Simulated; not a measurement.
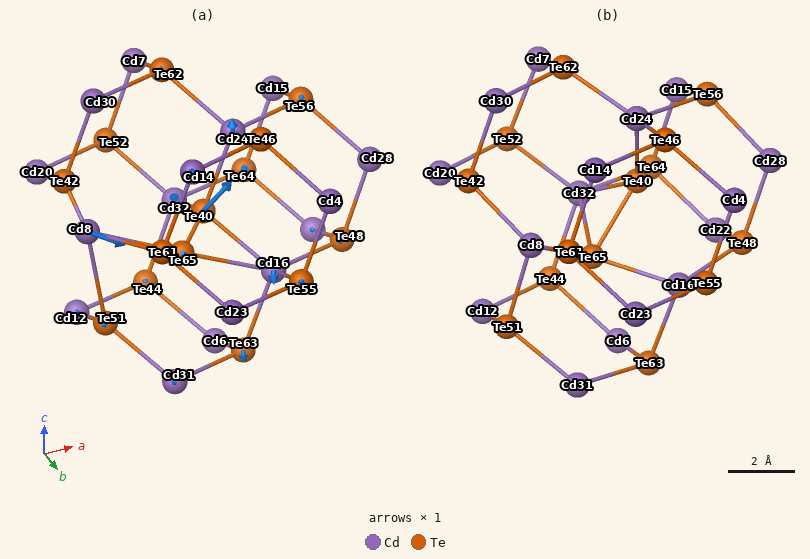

The structure of a defect cell of composition Cd$_{32}$Te$_{33}$ (cell charge −2) before (left) and after (right) a relaxation, at one scale. The blue arrows give the displacements, at their true length.

Style: ball-and-stick. Shown: the atoms within 5.8 Å of the atom that moves most (axes of the cell of the calculation (origin shifted)), from a free direction.

Theory: DFT, PBEsol, PAW, plane waves. (plane-wave cutoff 420 eV; k-point mesh 1 × 1 × 1; mesh shifted by (0.25, 0.25, 0.25); no spin polarisation; atoms relaxed in a fixed cell; force threshold 0.03 eV/Å; at most 80 steps)

### Summarise the run.

The energy falls by 29.249 eV per cell of the calculation in 14 geometry steps. The largest force component goes from 58 to 0.01 eV/Å. Te40 moves most: 1.49 Å along [2 1 3]. By element the largest moves are Te 1.49 Å, Cd 1.27 Å. The cell stays as it was. Some distances before and after: Te61–Te65 3.281 → 4.550 Å, Te40–Te56 4.597 → 3.431 Å, Te40–Te65 1.769 → 2.771 Å, Cd8–Te42 1.792 → 2.768 Å. Among the angles between lasting bonds that change: Cd8–Te65–Cd16 178.5° → 126.6°, Te61–Cd8–Te65 61.7° → 110.9°, Cd32–Te40–Te65 121.5° → 75.7°. Cost: 17 s on 1 × NVIDIA GB200 with 8 threads of Arm Neoverse-V2, peak memory 2.2 GiB.

Limits of the set-up: the cell is charged, on a uniform background, and energies carry no finite-size correction.
